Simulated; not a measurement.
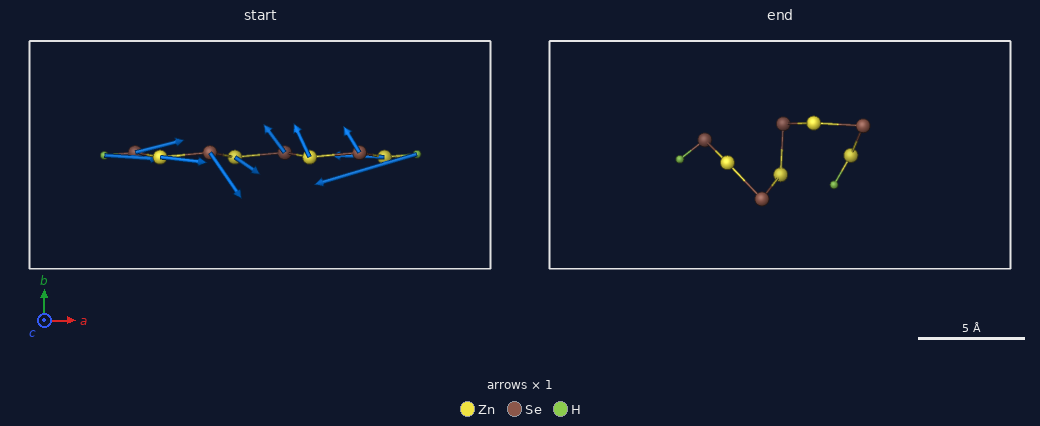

The structure of a wire of composition Zn$_{2}$HSe$_{2}$ before (left) and after (right) a relaxation, at one scale. The blue arrows give the displacements (the part carried along by the change of the cell is left out), at their true length.

The picture is a ball-and-stick view of the cell of the calculation, with the vacuum cut short, seen along the c axis.

Case: zigzag ribbon, 4 formula units a period, edges capped with H, edge spins opposed.

Method: DFT PBE, scalar-relativistic, plane waves, PAW. Set-up: plane-wave cutoff 420 eV; k-point mesh 1 × 1 × 13; occupations gaussian; smearing width 0.05 eV; collinear spin; cell relaxed at fixed a, b, alpha, beta, gamma; force threshold 0.02 eV/Å; at most 45 steps.

What changed between the two?

The run was cut off at its time limit before the relaxation converged, so the last structure is only a point on the way. After 40 accepted moves (42 points after the start) the energy has fallen by 1.087 eV per cell of the calculation. Largest force component: 0.82 eV/Å at the start, 0.34 eV/Å at the end. The line search rejected the trial steps at points 7, 27 of the run, counted from 0. An H atom moves most relative to the centre of the atoms: 5.09 Å. Largest moves by element: H 5.09 Å, Se 2.67 Å, Zn 2.54 Å. Along the periodic axis the drawn cell goes c 4.089 → 3.933 Å (−3.8 %). Near-neighbour distances that change, for instance: Se–Zn 2.371 → 2.485 Å, Se–Zn 2.371 → 2.439 Å, H–Zn 1.550 → 1.604 Å, Se–Zn 2.371 → 2.416 Å. Among the angles between lasting bonds that change: Zn–Se–Zn 119.2° → 78.2°, Zn–Se–Zn 119.2° → 84.8°, Zn–Se–Zn 119.2° → 92.6°. The program noted that the starting moments weren't kept.

The PBE cell relaxation behind this (10 atoms in its input) was stopped at its time limit after 26 min of wall time on 4 threads of AMD EPYC 7R43 (Zen 3), with a peak memory of 2.3 GiB. Launch command: `dft run input.yaml --threads 4 --pin off --max-ram 11264MiB --backend cpu --events-out ev --progress --plain --runs-dir out`. The host was shared, and the program was a development build.
